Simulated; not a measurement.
# Ru: geometry relaxation

Ru (1 atom in the cell), computed with DFT, LDA, PAW with the program's default frozen-core files, scalar-relativistic, no spin polarisation.

The structure was built on a prototype by a generator; it need not be a known phase. Its volume is 0.62 times that of the source entry. It belongs to a series of runs on one base structure; here: simple_hexagonal relaxed under pressure, PAW files.

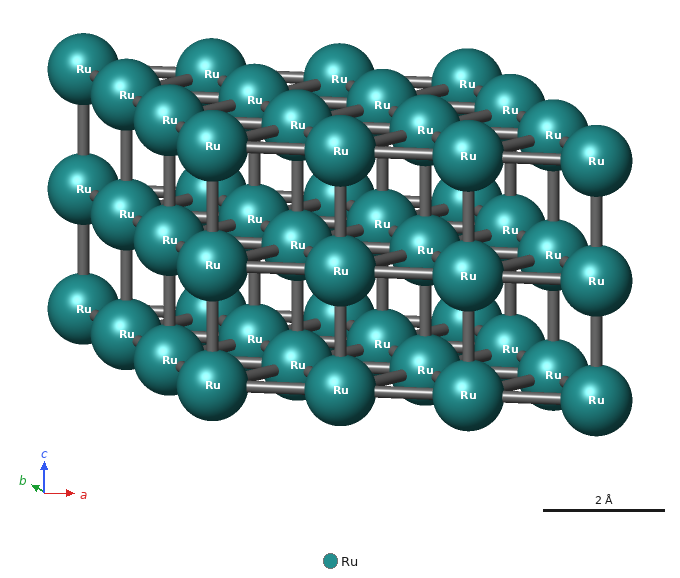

*The input geometry (ball-and-stick view of the cell of the calculation, repeated 3 × 3 × 2, seen slightly off an axis). An atom can appear more than once, as a periodic image.*

Key numbers:

```csv
quantity,value
outcome,converged
space group (tolerance 0.01 Å),P6/mmm (191)
electrons treated,16
free energy,−5751.6156 eV
Fermi energy,41.102 eV
pressure,510.00 GPa
final volume,8.37 Å³
largest force (length of the vector) at the end,under 0.001 eV/Å
final cell,"a = 2.180 Å, b = 2.180 Å, c = 2.034 Å, α = 90.00°, β = 90.00°, γ = 120.00°"
hardware,"1 thread of Arm Neoverse V2, 112 GiB of memory available, shared host"
wall time,18 s
peak memory,0.33 GiB
```

The cell was relaxed to the target pressure of the input; what is minimised is then the enthalpy E + pV.

Input:
```yaml
crystal:
  lattice:
    - [2.1700670621, 0.0, 0.0]
    - [-1.0850335311, 1.8793332037, 0.0]
    - [0.0, 0.0, 2.0398630384]
  atoms:
    - { symbol: Ru, position: [0.0, 0.0, 0.0] }
kpoints:
  mp_grid: { grid: [20, 20, 19] }
scf:
  occupations: { method: fermi_dirac, width: 0.1 }
hamiltonian:
  xc: lda
  pseudopotentials: { kind: paw }
output:
  forces: true
  stress: true
  eigenvalues: true
  write_density: true
  write_potential: true
  elf: true
  volumetric_format: npy
relax:
  f_tol: 0.005
  max_steps: 40
  cell: { p_target: 510.0, stress_tol: 0.255 }
```

Command:
```bash
dft run input.yaml --threads 1 --pin off --max-ram 3584MiB --backend cpu --events-out ev --progress --plain --runs-dir out
```

Log:
```
Engine: dft, aarch64-unknown-linux-gnu
Pseudopotentials: kind: paw
Pseudopotential: Ru, paw, valence charge 16, recommended cutoff 420 eV (normal), Ru.paw
Functional definition: SPW92
  exchange = slater_x
  correlation = pw_c
Crystal: 1 atoms, lattice volume = 8.319 Å³
Basis set: ecut = 420 eV, 163 PW (Γ)
Bands: 12, of which v1, the nominal top of the filled ones, is band 8 counted from 1 (7 counted from 0)
Symmetry: 24 space group operations
Space group: P6/mmm (ITA 191), of the structure as read, at distance tolerance 2.0e-5 Å
k-points: 440 of 7600
Non-local potential: Ru, projectors of the file, l = 0: 3, l = 1: 2, l = 2: 2, l = 3: 1
PAW form: soft (Blöchl's): semilocal exchange-correlation on the pseudo side does not see the compensation charge
PAW frozen core: Ru, regenerated for the run's functional, and the local potential with it (the file was generated under x = pbe(κ = 0.804, μ = 0.2195149727645171), c = pbe(β = 0.06672455060314922))
PAW one-centre angular grid: Ru, 590 points (default); XC on 64 Gauss nodes
Initial density: superposition of atomic densities (neutral atoms: chi_scale 0, normalization atom), corrected by the library's trained network
Initial wavefunctions: pseudopotential atomic-orbital guess
Functional: x = slater, c = lda
SCF iter   1: F=—  HF=-5751.515941 eV  |F-HF|=—  |Δ(HF+E_count)|=         —  Δρ=5.64e-2  dr2=1.62e-1  ethr=1.77e-3  ⟨swp⟩=5.0  Hψ=31312  notcnv=0
preconditioner: auto → none  [metal: Δε(μ)=0.035 eV  Ē_g=34.083 eV  σ=0.100 eV  W_gap=0.09  n_scr=0 (ndim 8)  ℏωp=48.2 eV  f_vac=0.000  D(μ)=0.52/eV (n_scr^D=8)]
SCF iter   2: F=—  HF=-5751.448844 eV  |F-HF|=—  |Δ(HF+E_count)|=   6.71e-2  Δρ=1.38e-2  dr2=6.46e-3  ethr=1.02e-3  ⟨swp⟩=2.9  Hψ=12959  notcnv=0  defer=20
SCF iter   3: F=—  HF=-5751.446644 eV  |F-HF|=—  |Δ(HF+E_count)|=   2.20e-3  Δρ=3.75e-3  dr2=2.54e-4  ethr=4.03e-5  ⟨swp⟩=2.4  Hψ=8207  notcnv=0  defer=20
SCF iter   4: F=—  HF=-5751.446821 eV  |F-HF|=—  |Δ(HF+E_count)|=   1.78e-4  Δρ=8.14e-4  dr2=1.56e-5  ethr=1.59e-6  ⟨swp⟩=2.4  Hψ=8896  notcnv=0  defer=20
SCF iter   5: F=—  HF=-5751.446849 eV  |F-HF|=—  |Δ(HF+E_count)|=   2.71e-5  Δρ=1.92e-4  dr2=5.62e-7  ethr=9.72e-8  ⟨swp⟩=2.3  Hψ=9027  notcnv=0  defer=20
SCF iter   6: F=-5751.446849 eV  HF=-5751.446849 eV  |F-HF|=3.35e-9  |Δ(HF+E_count)|=   6.97e-7  Δρ=1.16e-5  dr2=6.29e-9  ethr=6.25e-10  ⟨swp⟩=10.3  Hψ=38050  notcnv=0
SCF 1 converged in 6 iterations: F = -5751.446849 eV  dr2 = 6.29e-9
  greatest PAW one-centre occupation: 1.006 electrons in one spin orbital (limit 2), on the Ru atom at site 0 (counted from 0), in its partial waves of l = 1
relax step   1: F+E_penalty+E_count = -5751.44684921 eV  Δ(F+E_penalty+E_count) = +0.000e0 eV  max|allowed force component| = 0.000e0 eV/Å  Δτ_max = 0.0000 Å  P = +522.639 GPa  Ω = 8.319 Å³  (6 SCF iters, dr2 threshold 1.00e-7 eV, accepted)
Crystal: 1 atoms, lattice volume = 8.427 Å³
Initial density: handed on by an earlier stage of this run
Initial wavefunctions: those handed on with the density
iter 1 solved again at ethr=2.03e-6 eV; its pass at ethr=3.10e-3 eV (dr2=3.25e-4 eV) is discarded
SCF iter   1: F=—  HF=-5751.792595 eV  |F-HF|=—  |Δ(HF+E_count)|=         —  Δρ=2.50e-3  dr2=3.34e-4  ethr=2.03e-6  ⟨swp⟩=2.0  Hψ=37679  notcnv=0
preconditioner: auto → none  [metal: Δε(μ)=0.020 eV  Ē_g=33.893 eV  σ=0.100 eV  W_gap=0.05  n_scr=0 (ndim 8)  ℏωp=47.8 eV  f_vac=0.000  D(μ)=0.55/eV (n_scr^D=8)]
SCF iter   2: F=—  HF=-5751.792506 eV  |F-HF|=—  |Δ(HF+E_count)|=   8.84e-5  Δρ=4.76e-4  dr2=4.83e-6  ethr=2.03e-6  ⟨swp⟩=2.5  Hψ=8152  notcnv=0
SCF iter   3: F=—  HF=-5751.792513 eV  |F-HF|=—  |Δ(HF+E_count)|=   7.14e-6  Δρ=1.54e-4  dr2=4.96e-7  ethr=6.25e-10  ⟨swp⟩=10.9  Hψ=44081  notcnv=0
SCF iter   4: F=-5751.792515 eV  HF=-5751.792515 eV  |F-HF|=9.49e-10  |Δ(HF+E_count)|=   1.75e-6  Δρ=1.86e-5  dr2=8.15e-9  ethr=6.25e-10  ⟨swp⟩=9.5  Hψ=37276  notcnv=0
SCF 2 converged in 4 iterations: F = -5751.792515 eV  dr2 = 8.15e-9
  Residual-converged pass: ⟨swp⟩=1.0  Hψ=7041  notcnv=0  max |occ|·‖R‖ = 7.1e-9 eV (tolerance 1.0e-8 eV)  dr2=8.15e-9  dr2_onsite=5.72e-9  max |Δocc| = 3.5e-10
relax step   2: F+E_penalty+E_count = -5751.79251505 eV  Δ(F+E_penalty+E_count) = -3.457e-1 eV  max|allowed force component| = 0.000e0 eV/Å  Δτ_max = 0.0000 Å  P = +496.356 GPa  Ω = 8.427 Å³  energy of the carried Pulay correction = -8.908e-5 eV  (4 SCF iters, dr2 threshold 1.00e-7 eV, accepted)
Crystal: 1 atoms, lattice volume = 8.366 Å³
iter 1 solved again at ethr=9.21e-7 eV; its pass at ethr=3.10e-3 eV (dr2=1.47e-4 eV) is discarded
SCF iter   1: F=—  HF=-5751.602217 eV  |F-HF|=—  |Δ(HF+E_count)|=         —  Δρ=1.31e-3  dr2=1.01e-4  ethr=9.21e-7  ⟨swp⟩=2.0  Hψ=35720  notcnv=0
preconditioner: auto → none  [metal: Δε(μ)=0.018 eV  Ē_g=34.035 eV  σ=0.100 eV  W_gap=0.05  n_scr=0 (ndim 8)  ℏωp=48.0 eV  f_vac=0.000  D(μ)=0.53/eV (n_scr^D=8)]
SCF iter   2: F=—  HF=-5751.602190 eV  |F-HF|=—  |Δ(HF+E_count)|=   2.71e-5  Δρ=1.37e-4  dr2=6.19e-7  ethr=6.32e-7  ⟨swp⟩=2.4  Hψ=8141  notcnv=0
SCF iter   3: F=—  HF=-5751.602191 eV  |F-HF|=—  |Δ(HF+E_count)|=   1.30e-6  Δρ=4.92e-5  dr2=6.57e-8  ethr=6.25e-10  ⟨swp⟩=10.1  Hψ=38303  notcnv=0
SCF iter   4: F=-5751.602192 eV  HF=-5751.602192 eV  |F-HF|=5.26e-10  |Δ(HF+E_count)|=   5.61e-7  Δρ=7.94e-6  dr2=1.40e-9  ethr=4.11e-10  ⟨swp⟩=8.7  Hψ=34934  notcnv=0
SCF 3 converged in 4 iterations: F = -5751.602192 eV  dr2 = 1.40e-9
relax step   3: F+E_penalty+E_count = -5751.60219152 eV  Δ(F+E_penalty+E_count) = +1.903e-1 eV  max|allowed force component| = 0.000e0 eV/Å  Δτ_max = 0.0000 Å  P = +511.069 GPa  Ω = 8.366 Å³  energy of the carried Pulay correction = -3.752e-5 eV  (4 SCF iters, dr2 threshold 1.00e-7 eV, accepted)
Crystal: 1 atoms, lattice volume = 8.371 Å³
iter 1 solved again at ethr=7.02e-9 eV; its pass at ethr=3.10e-3 eV (dr2=1.12e-6 eV) is discarded
SCF iter   1: F=—  HF=-5751.615516 eV  |F-HF|=—  |Δ(HF+E_count)|=         —  Δρ=1.31e-4  dr2=7.05e-7  ethr=7.02e-9  ⟨swp⟩=3.0  Hψ=36750  notcnv=0
preconditioner: auto → none  [metal: Δε(μ)=0.022 eV  Ē_g=34.047 eV  σ=0.100 eV  W_gap=0.06  n_scr=0 (ndim 8)  ℏωp=48.0 eV  f_vac=0.000  D(μ)=0.53/eV (n_scr^D=8)]
SCF iter   2: F=-5751.615516 eV  HF=-5751.615516 eV  |F-HF|=5.50e-9  |Δ(HF+E_count)|=   2.17e-7  Δρ=3.86e-5  dr2=2.65e-8  ethr=6.25e-10  ⟨swp⟩=7.0  Hψ=33910  notcnv=0
SCF 4 converged in 2 iterations: F = -5751.615516 eV  dr2 = 2.65e-8
relax step   4: F+E_penalty+E_count = -5751.61551573 eV  Δ(F+E_penalty+E_count) = -1.332e-2 eV  max|allowed force component| = 0.000e0 eV/Å  Δτ_max = 0.0000 Å  P = +509.994 GPa  Ω = 8.371 Å³  energy of the carried Pulay correction = -4.147e-5 eV  (2 SCF iters, dr2 threshold 1.00e-7 eV, accepted)
Initial wavefunctions: pseudopotential atomic-orbital guess (no wavefunctions were taken with the density)
iter 1 solved again at ethr=9.20e-9 eV; its pass at ethr=3.10e-3 eV (dr2=1.47e-6 eV) is discarded
SCF iter   1: F=—  HF=-5751.615556 eV  |F-HF|=—  |Δ(HF+E_count)|=         —  Δρ=4.08e-5  dr2=2.77e-8  ethr=9.20e-9  ⟨swp⟩=3.7  Hψ=47569  notcnv=0
SCF iter   2: F=—  HF=-5751.615556 eV  |F-HF|=—  |Δ(HF+E_count)|=   4.97e-9  Δρ=1.77e-5  dr2=5.06e-9  ethr=1.73e-10  ⟨swp⟩=2.0  Hψ=7197  notcnv=0
SCF iter   3: F=-5751.615556 eV  HF=-5751.615556 eV  |F-HF|=6.37e-12  |Δ(HF+E_count)|=   3.43e-9  Δρ=1.26e-6  dr2=5.70e-11  ethr=1.63e-12  ⟨swp⟩=5.9  Hψ=29936  notcnv=0
SCF 5 converged in 3 iterations: F = -5751.615556 eV  dr2 = 5.70e-11
relax step   5: F+E_penalty+E_count = -5751.61555573 eV  Δ(F+E_penalty+E_count) = -3.999e-5 eV  max|allowed force component| = 0.000e0 eV/Å  Δτ_max = 0.0000 Å  P = +509.995 GPa  Ω = 8.371 Å³  stress off target by 1.42e-2 GPa  SCF on the basis re-selected at this cell (its energy is not comparable with the rows above)  (3 SCF iters)
```

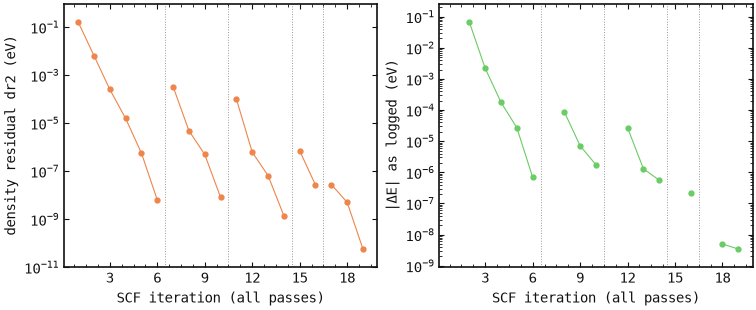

*Convergence of the self-consistent field: density residual dr2 and size of the energy change against the SCF iteration. The dotted lines part the SCF passes of the relaxation: geometry steps, rejected trials and re-solves on a re-selected basis.*

The 5 passes take 2 to 6 iterations each, 19 in all.

```
basis re-selected at this cell: Δ(F+E_penalty+E_count) = -3.999e-5 eV, ΔP = +0.001 GPa vs the last step (what re-selecting the basis moved, of the pressure what is left beyond the Pulay correction that the steps carried, after the strain that the cell walked since its last selection, with what the two solves' SCF thresholds leave and, on support functions, any second-order correction that the steps lacked; it is no measure of the basis error at this ecutwfc). This SCF's stress stands 1.42e-2 GPa from its target on what of the cell is left free (relax.cell.stress_tol is 2.55e-1 GPa) and its largest allowed force component is 0.00e0 eV/Å (relax.f_tol is 5.00e-3 eV/Å): within both
SCF converged after 3 iterations
Free energy (F): -5751.615556 eV
Harris-Foulkes:  -5751.615556 eV  (|F-HF|=6.37e-12)
Internal energy: -5751.597650 eV  (E = F + TS)
E sigma→0 (E₀):  -5751.606603 eV
Entropy (-TS):   -0.017906 eV (-17.906 meV/atom)
Fermi energy:    41.101676 eV
--- Per-component energies (eV) ---
  E_band       = 191.970483
  E_kinetic    = 554.408588
  E_local      = -810.948661  (includes V_loc(G=0)·N_el)
  E_nonlocal   = 363.781901
  E_hartree    = 285.890273
  E_xc         = -199.698334
  E_vxc        = -252.274912  (∫ρ·V_xc dr)
  E_paw        = -3348.746769  (= ΣΔE_a)
  E_vpaw       = -234.777009  (= ΣTr[D̂ρ^β])
  E_aug_tail   = -0.000214  (compensation charges beyond the density's cutoff)
  E_ewald      = -2596.856119
  E_core_change = 0.571685  (= ΣΔE_core)
  E_smearing   = -0.017906  (= −TS)
  E_closure    = 0.000000  (closes the sum)
  Σ components = -5751.615556   (vs F -5751.615556, Δ=0.00e0)
--- Forces (eV/Å), atoms counted from 1 ---
  atom   1  Ru    -0.00000000    -0.00000000     0.00000000
  max |Σ_I F_I| component: 8.22e-33 eV/Å
--- Stress (GPa, compression-positive) ---
      509.985848      -0.000000       0.000000
       -0.000000     509.985848       0.000000
        0.000000       0.000000     510.013875
  P = ⅓ Tr σ = 509.9952 GPa (5099.952 kbar)
--- Band table (eV; the first three rows and the last of 440) ---
  k-point 0: bands = ["-34.6003", "-1.4817", "-1.4817", "-1.2585", "29.3025", "30.6898", "35.3998", "35.3998", "45.5363", "45.5363", "54.0609", "62.4412"]
  k-point 1: bands = ["-34.5704", "-1.4656", "-1.4656", "-1.4542", "29.4973", "30.9172", "35.4389", "35.4389", "45.2735", "45.2735", "54.1468", "61.8469"]
  k-point 2: bands = ["-34.4832", "-2.0039", "-1.4188", "-1.4188", "29.9331", "31.6986", "35.5534", "35.5534", "44.5571", "44.5571", "54.3851", "60.3899"]
  k-point 439: bands = ["-32.0537", "-5.9118", "-4.5510", "-4.0656", "29.3867", "30.4202", "37.4819", "39.1348", "47.6144", "59.0261", "61.3876", "61.6787"]
--- Relaxed structure (4 steps of the walk, 4 accepted, 1 SCFs on fresh bases) ---
  F+E_penalty+E_count = -5751.61555573 eV   max|allowed force component| = 0.000e0 eV/Å   (the final SCF, on the basis selected at the relaxed cell)
  cell:  # Å, volume = 8.3705 Å³
    - [2.18000514838745, 2.8999497904425288e-11, 0.0]
    - [-1.0900025742188395, 1.8879398388698967, 0.0]
    - [0.0, 0.0, 2.0337940150152782]
  atoms:
    - { symbol: Ru, position: [0.0, 0.0, 0.0] }
```

File rho_z.tsv:
```
# z_ang	rho[e/angstrom^3]
# format = dft-planar-average/11
# lattice	2.180005148	0.000000000	0.000000000
# lattice	-1.090002574	1.887939839	0.000000000
# lattice	0.000000000	0.000000000	2.033794015
# sites	1
# site	44	0.000000000	0.000000000	0.000000000
0.000000	3.465690e0
0.135586	3.314197e0
0.271173	2.886997e0
0.406759	2.273168e0
0.542345	1.624666e0
0.677931	1.096498e0
0.813518	7.709729e-1
0.949104	6.366767e-1
1.084690	6.366767e-1
1.220276	7.709729e-1
1.355863	1.096498e0
1.491449	1.624666e0
1.627035	2.273168e0
1.762621	2.886997e0
1.898208	3.314197e0
```

File v_z.tsv:
```
# z_ang	v_es[eV]	v_tot[eV]
# format = dft-planar-average/11
# xc	lda
# density_cutoff_ev	1680
# datasets	Ru=:simpson_from_first_knot:soft:shift=-1722341
# lattice	2.180005148	0.000000000	0.000000000
# lattice	-1.090002574	1.887939839	0.000000000
# lattice	0.000000000	0.000000000	2.033794015
# sites	1
# site	44	0.000000000	0.000000000	0.000000000
0.000000	-5.163190e0	-2.536924e1
0.135586	-3.476234e0	-2.345589e1
0.271173	1.288702e0	-1.800502e1
0.406759	8.292606e0	-9.891621e0
0.542345	1.635049e1	-4.526737e-1
0.677931	2.397208e1	8.567762e0
0.813518	2.967233e1	1.540191e1
0.949104	3.248774e1	1.885055e1
1.084690	3.248774e1	1.885055e1
1.220276	2.967233e1	1.540191e1
1.355863	2.397208e1	8.567762e0
1.491449	1.635049e1	-4.526737e-1
1.627035	8.292606e0	-9.891621e0
1.762621	1.288702e0	-1.800502e1
1.898208	-3.476234e0	-2.345589e1
```

Trajectory as extended XYZ (Å, eV, eV/Å), 5 frames, from step=1 to step=5:
```
1
Lattice="2.1701 0.0000 0.0000 -1.0850 1.8793 0.0000 0.0000 0.0000 2.0399" Properties=species:S:1:pos:R:3:forces:R:3 step=1 energy=-5751.44685 pressure_GPa=522.64
Ru    0.0000    0.0000    0.0000    0.0000   0.0000   0.0000
1
Lattice="2.1869 0.0000 0.0000 -1.0934 1.8939 0.0000 0.0000 0.0000 2.0347" Properties=species:S:1:pos:R:3:forces:R:3 step=2 energy=-5751.79252 pressure_GPa=496.36
Ru    0.0000    0.0000    0.0000    0.0000   0.0000   0.0000
1
Lattice="2.1802 0.0000 0.0000 -1.0901 1.8881 0.0000 0.0000 0.0000 2.0324" Properties=species:S:1:pos:R:3:forces:R:3 step=3 energy=-5751.60219 pressure_GPa=511.07
Ru    0.0000    0.0000    0.0000    0.0000   0.0000   0.0000
1
Lattice="2.1800 0.0000 0.0000 -1.0900 1.8879 0.0000 0.0000 0.0000 2.0338" Properties=species:S:1:pos:R:3:forces:R:3 step=4 energy=-5751.61552 pressure_GPa=509.99
Ru    0.0000    0.0000    0.0000    0.0000   0.0000   0.0000
1
Lattice="2.1800 0.0000 0.0000 -1.0900 1.8879 0.0000 0.0000 0.0000 2.0338" Properties=species:S:1:pos:R:3:forces:R:3 step=5 energy=-5751.61556 pressure_GPa=510.00
Ru    0.0000    0.0000    0.0000    0.0000   0.0000   0.0000
```

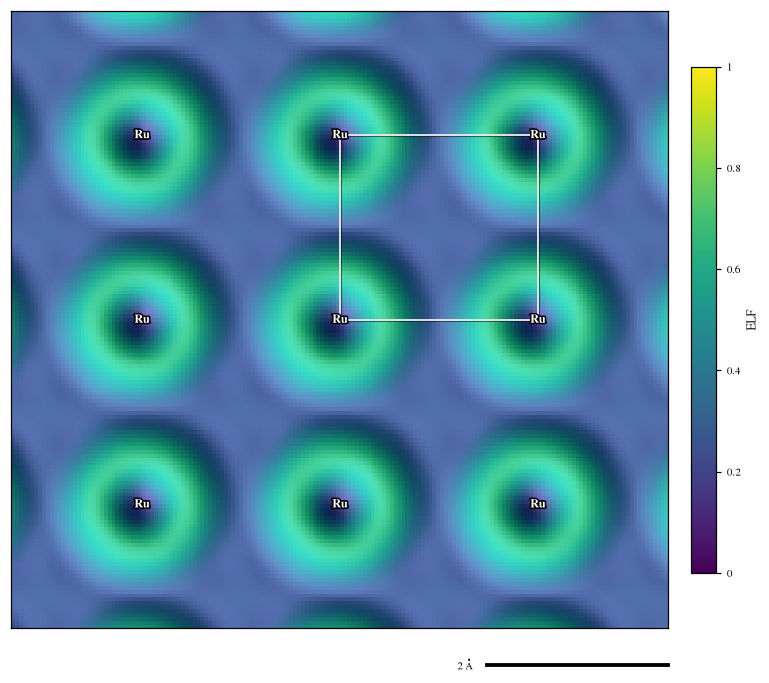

*Electron localisation function on the (010) plane of the conventional cell.*

The section cuts through Ru sites. Ru–Ru (2.03 Å): the ELF is about 0.25 at the midpoint (no shared electron pair). Ru–Ru (2.18 Å): the ELF is about 0.25 at the midpoint (no localised pair between them). The strong features right at Ru lie inside the PAW spheres (semicore, d or f shells) and say nothing about bonding. The plotted fields are those of the smooth pseudo-waves, so they aren't physical inside the PAW spheres.
